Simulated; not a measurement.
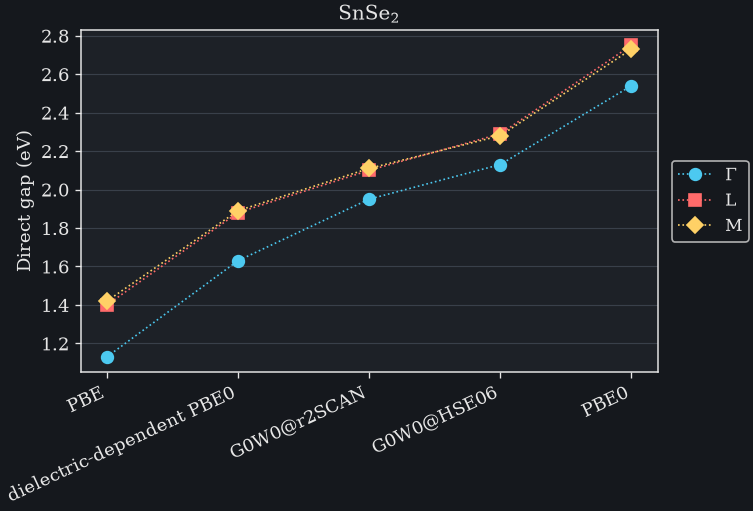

Direct gap at each named k point, by several methods on one cell of CdI2-type SnSe$_{2}$, space group P-3m1, 3 atoms in the cell, relaxed with r2SCAN+rVV10; a = 3.825 Å, c = 6.227 Å (hexagonal axes). All runs are without spin-orbit coupling and carry no moments. The names follow the standardised cell of this lattice; in reduced coordinates of the cell that was run, L is (0.5, 0, 0.5) and M is (0.5, 0, 0). The smallest gap is indirect or lies off these points.

**How do the methods rank at Γ?**

From low to high: PBE 1.13, dielectric-dependent PBE0 1.63, G0W0@r2SCAN 1.95, G0W0@HSE06 2.13, PBE0 2.54 eV.

| method | program | Γ (eV) | L (eV) | M (eV) |
| --- | --- | --- | --- | --- |
| PBE | unnamed code | 1.13 | 1.40 | 1.42 |
| dielectric-dependent PBE0 | unnamed code | 1.63 | 1.88 | 1.89 |
| G0W0@r2SCAN | unnamed code | 1.95 | 2.10 | 2.11 |
| G0W0@HSE06 | unnamed code | 2.13 | 2.29 | 2.28 |
| PBE0 | unnamed code | 2.54 | 2.75 | 2.73 |

Settings. PBE: built-in PAW set, 12×12×4 k mesh, 420 eV cutoff, Fermi-Dirac smearing of 0.02 eV. dielectric-dependent PBE0: built-in PAW set, 6×6×4 k mesh, 420 eV cutoff, fixed occupations. G0W0@r2SCAN: r2SCAN, built-in PAW set, 6×6×4 k mesh, 500 eV cutoff, fixed occupations, G0W0 with empty bands 432, screening cutoff 180 eV and frequency treatment contour deformation. G0W0@HSE06: HSE06, built-in PAW set, 6×6×4 k mesh, 420 eV cutoff, fixed occupations, G0W0 with empty bands 432, screening cutoff 180 eV and frequency treatment contour deformation. PBE0: built-in PAW set, 6×6×4 k mesh, 420 eV cutoff, fixed occupations.

These are five of the 12 methods that were run on this cell. Spin-orbit coupling is left out, which matters for Sn and Se. dielectric-dependent PBE0, G0W0@r2SCAN, G0W0@HSE06 and PBE0: the PAW data sets were made with another functional. dielectric-dependent PBE0 and PBE0: the k mesh is thin for exact exchange. G0W0@r2SCAN and G0W0@HSE06: the k mesh is thin for GW. LDA, GGA and most meta-GGA functionals understate gaps. Over all k points computed the smallest gap is 0.63 eV in PBE, 1.10 eV in dielectric-dependent PBE0, 1.47 eV in G0W0@r2SCAN, 1.63 eV in G0W0@HSE06 and 1.95 eV in PBE0. The GW values are at finite bands, cutoffs and mesh, short of the basis limit.

Run times: 5 timed runs behind this (inputs of 3 atoms) took 2.8 s to 4.2 min of wall time each (median 68 s), on 2 to 4 threads of AMD EPYC 7R13 (Zen 3) or Arm Neoverse V1, plus one NVIDIA H100 GPU for 2 of the runs. Among them: PBE single point, 2.8 s on 2 threads; PBE0 single point, 2.7 min on 2 threads. Launch command of the longest: `dft run input.yaml --threads 4 --pin off --max-ram 7372MiB --backend cpu --events-out ev --progress --plain --runs-dir out`. Each time covers all that its run computed. The hosts were shared, and the program was a development build.
